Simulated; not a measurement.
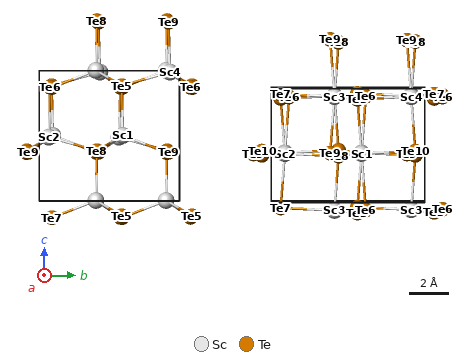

Two geometries of crystalline Sc2Te3 (built on the Al2S3-9 type type), drawn at one scale. One is the start of a relaxation, the other its converged end. A ball-and-stick model of the conventional cell (2 times the calculation's cell), seen along the a axis. Lengths and directions refer to the drawn axes.

The calculation used DFT, PBEsol, plane waves, PAW. Set-up: plane-wave cutoff 420 eV; k-point mesh 4 × 4 × 4; occupations fermi dirac; smearing width 0.03 eV; no spin polarisation; cell and atoms relaxed; force threshold 0.01 eV/Å; at most 120 steps.

Question: Which geometry has the lower energy?

Answer: The right one is the relaxed one. The largest moves relative to the cell, 0.58 Å, are those of Te7 and Te10. Te10 goes along [0 1 2]. By element the largest moves are Te 0.58 Å, Sc 0.47 Å. The volume changes by +5.2 %, with a 12.630 → 13.946 Å (+10.4 %), b 7.250 → 7.932 Å (+9.4 %), c 7.883 → 7.457 Å (−5.4 %), β 121.4° → 128.3°. Some distances before and after: Sc2–Te7 4.165 → 2.827 Å, Sc1–Te6 4.238 → 2.933 Å, Sc1–Te10 2.440 → 2.796 Å, Sc2–Te6 2.585 → 2.933 Å. New near contacts form: Sc1–Te6 (4.24 → 2.93 Å), Sc2–Te7 (4.17 → 2.83 Å), Sc3–Te9 (4.24 → 2.93 Å), Sc4–Te10 (4.17 → 2.83 Å). Bond angles that change, for instance: Sc2–Te6–Sc3 111.7° → 88.2°, Te7–Sc4–Te9 112.8° → 90.3°, Te5–Sc3–Te8 107.3° → 86.4°. The space group (tolerance 0.01 Å) goes from Cc (No. 9) to C2/c (No. 15). Over 9 accepted moves (13 points after the start) the energy falls by 5.536 eV per cell of the calculation. Largest force component: 2.4 eV/Å at the start, 0.0029 eV/Å at the end. Pressure: 15.19 GPa at the start and 0.00 GPa at the end. The line search rejected the trial steps at points 6, 9 of the run, counted from 0. At 2 points the geometry stayed and the basis and grid were re-selected for the new cell (energy shift of 4.8 meV per cell of the calculation at most each time).

Run time: the PBEsol relaxation behind this (10 atoms in its input) took 3 min (wall time) on 4 threads of Arm Neoverse V2, with a peak memory of 1.2 GiB. Command: `dft run input.yaml --threads 4 --pin off --max-ram 4608MiB --backend cpu --events-out ev --progress --plain --runs-dir out`. The host was shared, so the time is rough. The program was a development build.
